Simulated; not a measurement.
System: CsCl-type CaS, space group Pm-3m (No. 221), 2 atoms in the cell; at the first point, cubic a = 3.437 Å, relaxed at zero pressure beforehand. The cell is squeezed uniformly and kept in this structure, whether or not it stays the stable one. Method: PBEsol, all-electron LAPW, no spin polarisation, no spin-orbit coupling, 13×13×13 k mesh, Fermi-Dirac smearing of 0.05 eV.

Question: How will the gap change from 0 GPa to 349 GPa?

Answer: The gap falls from 1.30 eV at 0 GPa to 0.75 eV at 15 GPa and closes on the mesh between 15 GPa and 66 GPa.

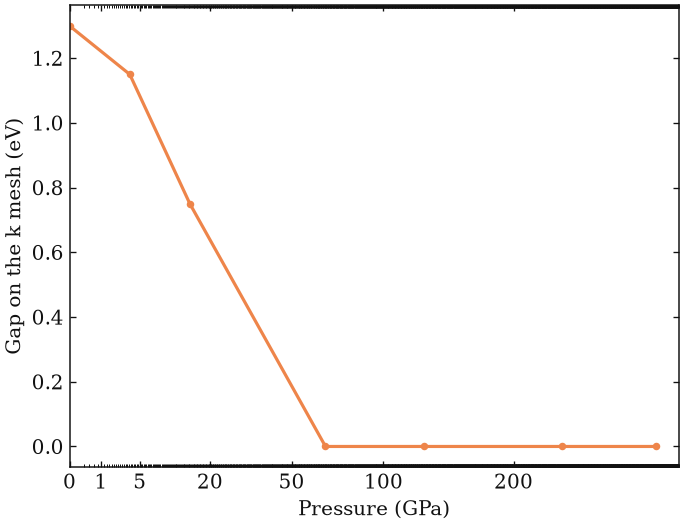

Smallest gap on the k mesh (the pressure axis goes as the square root).

| pressure | gap (eV) | V/V0 |
| --- | --- | --- |
| 0 GPa | 1.30 | 1.00 |
| 4 GPa | 1.15 | 0.95 |
| 15 GPa | 0.75 | 0.85 |
| 66 GPa | none | 0.65 |
| 127 GPa | none | 0.55 |
| 246 GPa | none | 0.45 |
| 349 GPa | none | 0.40 |

The usual form of CaS is rocksalt. LDA, GGA and most meta-GGA functionals understate gaps. A mesh with an odd division misses points of the zone boundary, where band edges can lie.

Timing: 7 timed runs behind this (inputs of 2 atoms) needed 8.8 to 13 s of wall time each (median 10 s), on one thread of Arm Neoverse V1. Launch command: `dft run input.yaml --threads 1 --pin off --max-ram 2048MiB --backend cpu --events-out ev --progress --plain --runs-dir out`. The hosts were shared, and the program was a development build.
